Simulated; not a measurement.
## What a change does: single-point calculation on AlGa2N2

System: AlGa2N2 (R-3m, 5 atoms in the cell).
Method of run A: DFT PBE, scalar-relativistic, plane waves, PAW, spin-polarised.

The structure was made by a generator, so it may or may not be a known phase. Text and figures count atoms from 1; the logs count them from 0 in places.

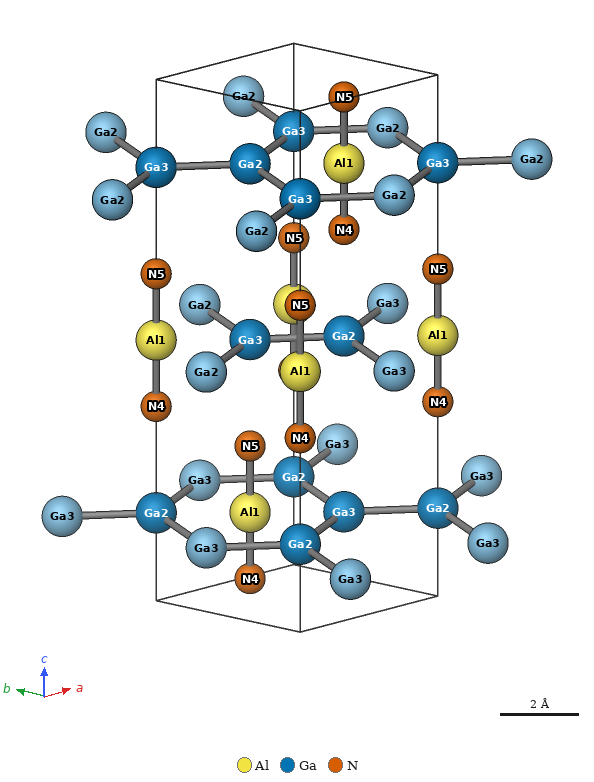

Figure 1. The structure (ball-and-stick view of the cell 3 times as large as that of the calculation, set on its symmetry axes, seen at an oblique angle; neighbours outside the cell are drawn fainter; atoms are numbered from 1 in the order of the input). An atom can appear more than once, as a periodic image.

## The input, run A
```yaml
crystal:
  lattice:
    - [2.11150108, 1.21907572, 4.95482123]
    - [-2.11150108, 1.21907572, 4.95482123]
    - [0.0, -2.43815144, 4.95482123]
  atoms:
    - { symbol: Al, position: [0.5, 0.5, 0.5] }
    - { symbol: Ga, position: [0.16862062, 0.16862062, 0.16862062] }
    - { symbol: Ga, position: [0.83137938, 0.83137938, 0.83137938] }
    - { symbol: "N", position: [0.37283239, 0.37283239, 0.37283239], spin: 1.0 }
    - { symbol: "N", position: [0.62716761, 0.62716761, 0.62716761], spin: 1.0 }
basis:
  ecutwfc: 420
kpoints:
  mp_grid: { grid: [6, 6, 6] }
hamiltonian:
  xc: pbe
scf:
  occupations: { method: gaussian, width: 0.1 }
  lower_state_search: "off"
output:
  forces: true
  stress: true
  eigenvalues: true
  populations: true
magnetization:
  spin_polarized: true
```

Command:
```bash
dft run input.yaml --threads 1 --pin off --max-ram 2560MiB --backend cpu --events-out ev --progress --plain --runs-dir out
```

Hardware: 1 thread of Intel Xeon @ 2.50GHz (Skylake/Cascade Lake), 189 GiB of memory available, shared host.

## Output, shortened to warnings, some set-up lines, iterations and results (run A)
```
Basis set: ecut = 420 eV, 1499 PW (Γ), exchange–correlation on 80×80×80 points (8 copies of the dense FFT grid, shifted against one another)
Symmetry: 12 space group operations
k-points: 32 of 216
Initial density: superposition of atomic densities (chi_scale 0.1, normalization cell, long waves kept (reshape's long-wave potential 0.30 eV rms))
[...]
SCF iter   1: F=—  HF=-8865.763716 eV  |F-HF|=—  |Δ(HF+E_count)|=         —  Δρ=5.63e-2 (↑5.63e-2 ↓4.19e-2)  dr2=1.52e1  dr2_m=9.60e-2  M=1.354 μB ∫|m|=1.505 μB  β_m=0.30  …
SCF iter   2: F=—  HF=-8864.096427 eV  |F-HF|=—  |Δ(HF+E_count)|=    1.67e0  Δρ=2.35e-2 (↑2.35e-2 ↓2.22e-2)  dr2=3.15e0  dr2_m=3.86e-2  M=1.364 μB ∫|m|=1.510 μB  β_m=0.30  …
SCF iter   3: F=—  HF=-8863.666578 eV  |F-HF|=—  |Δ(HF+E_count)|=   4.30e-1  Δρ=1.54e-2 (↑1.21e-2 ↓1.54e-2)  dr2=9.11e-1  dr2_m=2.05e-2  M=1.393 μB ∫|m|=1.519 μB  β_m=0.30  …
SCF iter   4: F=—  HF=-8863.360048 eV  |F-HF|=—  |Δ(HF+E_count)|=   3.07e-1  Δρ=9.78e-3 (↑9.78e-3 ↓5.97e-3)  dr2=7.29e-2  dr2_m=1.78e-2  M=1.332 μB ∫|m|=1.460 μB  β_m=0.30  …
SCF iter   5: F=—  HF=-8863.363068 eV  |F-HF|=—  |Δ(HF+E_count)|=   3.02e-3  Δρ=7.08e-3 (↑7.08e-3 ↓4.63e-3)  dr2=4.55e-2  dr2_m=1.26e-2  M=1.297 μB ∫|m|=1.423 μB  β_m=0.30  …
[... 10 lines ...]
SCF iter  16: F=—  HF=-8863.388708 eV  |F-HF|=—  |Δ(HF+E_count)|=   2.24e-5  Δρ=6.74e-5 (↑6.74e-5 ↓6.19e-5)  dr2=1.19e-5  dr2_m=8.23e-7  M=1.036 μB ∫|m|=1.110 μB  β_m=0.74  …
SCF iter  17: F=—  HF=-8863.388706 eV  |F-HF|=—  |Δ(HF+E_count)|=   2.26e-6  Δρ=2.83e-5 (↑2.10e-5 ↓2.83e-5)  dr2=5.47e-7  dr2_m=3.12e-7  M=1.035 μB ∫|m|=1.110 μB  β_m=0.85  …
SCF iter  18: F=-8863.388707 eV  HF=-8863.388707 eV  |F-HF|=3.04e-8  |Δ(HF+E_count)|=   5.61e-7  Δρ=7.71e-6 (↑7.71e-6 ↓6.38e-6)  dr2=1.35e-8  dr2_m=3.24e-8  M=1.034 μB …
SCF iter  19: F=-8863.388707 eV  HF=-8863.388707 eV  |F-HF|=3.11e-10  |Δ(HF+E_count)|=   1.02e-7  Δρ=1.28e-6 (↑1.06e-6 ↓1.28e-6)  dr2=5.66e-9  dr2_m=6.02e-10  M=1.033 μB …
SCF 1 converged in 19 iterations: F = -8863.388707 eV  dr2 = 5.66e-9
SCF converged after 19 iterations
Magnetization: 1.0335 μB (20.0167 up, 18.9833 down)
Absolute magnetization: 1.1068 μB (∫|ρ↑−ρ↓|, with the PAW one-centre terms)
Spin contamination: 0.0258 ħ² per cell (⟨S²⟩ above its minimum at these occupations)
Per-site moments (μB) at R_I (Å): [(0.0009230493607349842, 0.779739807572996), (0.004683479292615153, 1.0058088260742972), (0.004683479292615189, 1.005808826074297), (0.38556520438296116, 0.779739807572996), (0.3855652043829612, 0.779739807572996)]
Free energy (F): -8863.388707 eV
Harris-Foulkes:  -8863.388707 eV  (|F-HF|=3.11e-10)
Internal energy: -8863.375782 eV  (E = F + TS)
E sigma→0 (E₀):  -8863.382244 eV
Entropy (-TS):   -0.012925 eV (-2.585 meV/atom)
Fermi energy:    6.521140 eV
--- Per-component energies (eV) ---
  E_band       = -154.944871
  E_kinetic    = 502.846758
  E_local      = -4836.082415  (includes V_loc(G=0)·N_el)
  E_nonlocal   = 948.836635
  E_hartree    = 2185.850549
  E_xc         = -296.559975
  E_vxc        = -294.898236  (∫ρ·V_xc dr)
  E_paw        = -4689.101764  (= ΣΔE_a)
  E_vpaw       = -847.351237  (= ΣTr[D̂ρ^β])
  E_aug_tail   = -0.000020  (compensation charges beyond the density's cutoff)
  E_ewald      = -2679.165549
  E_smearing   = -0.012925  (= −TS)
  E_closure    = 0.000000  (closes the sum)
  Σ components = -8863.388707   (vs F -8863.388707, Δ=0.00e0)
--- Forces (eV/Å), atoms counted from 1 ---
  atom   1  Al     0.00000000    -0.00000000    -0.00000000
  atom   2  Ga     0.00000000     0.00000000     0.38268783
  atom   3  Ga     0.00000000    -0.00000000    -0.38268783
  atom   4  N      0.00000000     0.00000000     0.34837386
  atom   5  N      0.00000000     0.00000000    -0.34837386
  max |Σ_I F_I| component: 1.11e-16 eV/Å
--- Stress (GPa, compression-positive) ---
       22.248878       0.000000       0.000000
        0.000000      22.248878       0.000000
        0.000000       0.000000     -16.674401
  P = ⅓ Tr σ = 9.2745 GPa (92.745 kbar)
--- Löwdin populations: 5 sites ---
  site symbol       q [e]    m [muB]
     0     Al      2.3121    -0.0213
     1     Ga     12.7684    -0.0123
     2     Ga     12.7684    -0.0123
     3      N      5.4368     0.5363
     4      N      5.4368     0.5363
  spilling = 0.007113 (of n_electrons = 39.000000)
```

The input of run B differs as follows (lines with − go, lines with + come):
```diff
-    - { symbol: "N", position: [0.37283239, 0.37283239, 0.37283239], spin: 1.0 }
-    - { symbol: "N", position: [0.62716761, 0.62716761, 0.62716761], spin: 1.0 }
+    - { symbol: "N", position: [0.37283239, 0.37283239, 0.37283239] }
+    - { symbol: "N", position: [0.62716761, 0.62716761, 0.62716761] }
-  populations: true
-magnetization:
-  spin_polarized: true
```

How does run B compare with run A?

With the same functional and potentials, run B lies 4.6 meV per atom higher. The pressure goes from 9.27 to 8.91 GPa. The SCF takes 7 iterations against 19. On the same kind of shared host run B took about 0.21 times as long. The two runs start from different initial densities, which also moves the count.

## Output, shortened to warnings, some set-up lines, iterations and results (run B)
```
Basis set: ecut = 420 eV, 1499 PW (Γ), exchange–correlation on 80×80×80 points (8 copies of the dense FFT grid, shifted against one another)
Symmetry: 12 space group operations
k-points: 32 of 216
Initial density: superposition of atomic densities (neutral atoms: chi_scale 0, normalization atom), corrected by the library's trained network
[...]
SCF iter   1: F=—  HF=-8863.379000 eV  |F-HF|=—  |Δ(HF+E_count)|=         —  Δρ=7.33e-3  dr2=6.68e-2  ethr=1.77e-3  ⟨swp⟩=6.2  Hψ=3643  notcnv=0
SCF iter   2: F=—  HF=-8863.366777 eV  |F-HF|=—  |Δ(HF+E_count)|=   1.22e-2  Δρ=3.38e-3  dr2=5.45e-3  ethr=1.71e-4  ⟨swp⟩=2.7  Hψ=1676  notcnv=0  defer=21
SCF iter   3: F=—  HF=-8863.366613 eV  |F-HF|=—  |Δ(HF+E_count)|=   1.64e-4  Δρ=1.57e-3  dr2=2.18e-3  ethr=1.40e-5  ⟨swp⟩=2.0  Hψ=1414  notcnv=0  defer=21
SCF iter   4: F=—  HF=-8863.365537 eV  |F-HF|=—  |Δ(HF+E_count)|=   1.08e-3  Δρ=5.52e-4  dr2=1.33e-4  ethr=5.59e-6  ⟨swp⟩=2.0  Hψ=1270  notcnv=0  defer=21
SCF iter   5: F=—  HF=-8863.365479 eV  |F-HF|=—  |Δ(HF+E_count)|=   5.76e-5  Δρ=1.23e-4  dr2=8.47e-6  ethr=3.40e-7  ⟨swp⟩=2.1  Hψ=1377  notcnv=0  defer=21
SCF iter   6: F=—  HF=-8863.365543 eV  |F-HF|=—  |Δ(HF+E_count)|=   6.36e-5  Δρ=3.28e-5  dr2=6.79e-7  ethr=2.17e-8  ⟨swp⟩=2.1  Hψ=1335  notcnv=0  defer=21
SCF iter   7: F=-8863.365543 eV  HF=-8863.365543 eV  |F-HF|=1.13e-8  |Δ(HF+E_count)|=   1.53e-7  Δρ=4.79e-6  dr2=1.89e-8  ethr=2.56e-10  ⟨swp⟩=7.9  Hψ=3661  notcnv=0
SCF 1 converged in 7 iterations: F = -8863.365543 eV  dr2 = 1.89e-8
SCF converged after 7 iterations
Free energy (F): -8863.365543 eV
Harris-Foulkes:  -8863.365543 eV  (|F-HF|=1.13e-8)
Internal energy: -8863.345417 eV  (E = F + TS)
E sigma→0 (E₀):  -8863.355480 eV
Entropy (-TS):   -0.020127 eV (-4.025 meV/atom)
Fermi energy:    6.446688 eV
--- Per-component energies (eV) ---
  E_band       = -155.337253
  E_kinetic    = 502.316174
  E_local      = -4835.241159  (includes V_loc(G=0)·N_el)
  E_nonlocal   = 948.780069
  E_hartree    = 2185.330204
  E_xc         = -296.396275
  E_vxc        = -294.682311  (∫ρ·V_xc dr)
  E_paw        = -4688.968860  (= ΣΔE_a)
  E_vpaw       = -847.171744  (= ΣTr[D̂ρ^β])
  E_aug_tail   = -0.000020  (compensation charges beyond the density's cutoff)
  E_ewald      = -2679.165549
  E_smearing   = -0.020127  (= −TS)
  E_closure    = -0.000000  (closes the sum)
  Σ components = -8863.365543   (vs F -8863.365543, Δ=0.00e0)
--- Forces (eV/Å), atoms counted from 1 ---
  atom   1  Al    -0.00000000     0.00000000     0.00000000
  atom   2  Ga     0.00000000     0.00000000     0.39624493
  atom   3  Ga     0.00000000    -0.00000000    -0.39624493
  atom   4  N      0.00000000     0.00000000     0.29480498
  atom   5  N      0.00000000    -0.00000000    -0.29480498
  max |Σ_I F_I| component: 1.11e-16 eV/Å
--- Stress (GPa, compression-positive) ---
       21.985195       0.000000       0.000000
        0.000000      21.985195       0.000000
        0.000000       0.000000     -17.232602
  P = ⅓ Tr σ = 8.9126 GPa (89.126 kbar)
```

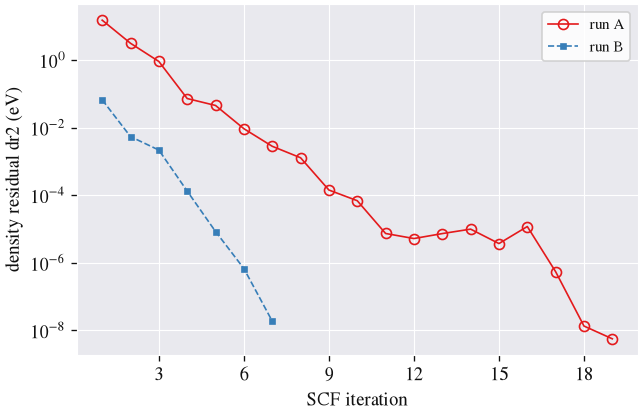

Figure 2. Convergence of the two runs: density residual dr2 against the SCF iteration. Run A takes 19 iterations in all, and run B takes 7.

## The two runs side by side

```tsv
quantity	run A	run B
outcome	converged	converged
free energy per atom (eV)	−1772.6777	−1772.6731
energy per atom, smearing taken to zero (eV)	−1772.6764	−1772.6711
gap on the mesh (eV)	0.00	0.00
net moment of the cell (μB)	1.03	–
absolute moment of the cell (μB)	1.11	–
pressure (GPa)	9.27	8.91
largest force (eV/Å)	0.383	0.396
SCF iterations	19	7
irreducible k-points	32	32
plane waves at Γ	1499	1499
wall time (shared host)	31 s	6.7 s
```

For run B: The cell holds an odd number of electrons but the run has no spin polarisation.
